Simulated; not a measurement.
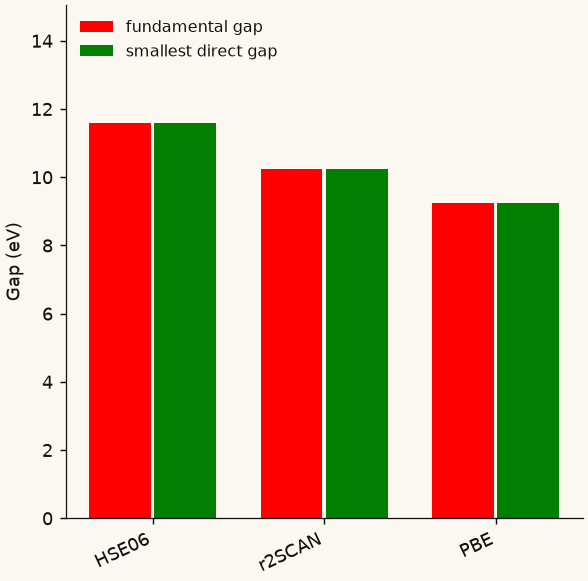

Gaps of LiF, space group I4/mmm, 2 atoms in the cell, rocksalt type, uniaxial (x) strain +0.9%, at several levels of theory on one cell (plane waves and PAW; edges over the mesh and the special points).

How does the gap depend on the level, and does its kind change?

Answer. In rising order: PBE 9.26 eV, r2SCAN 10.23 eV and HSE06 11.58 eV. It is direct at every level.

Timing: 3 timed runs behind this (inputs of 2 atoms) took 1.4 to 35 s of wall time each, on 4 threads (processor not recorded). The program was a development build.
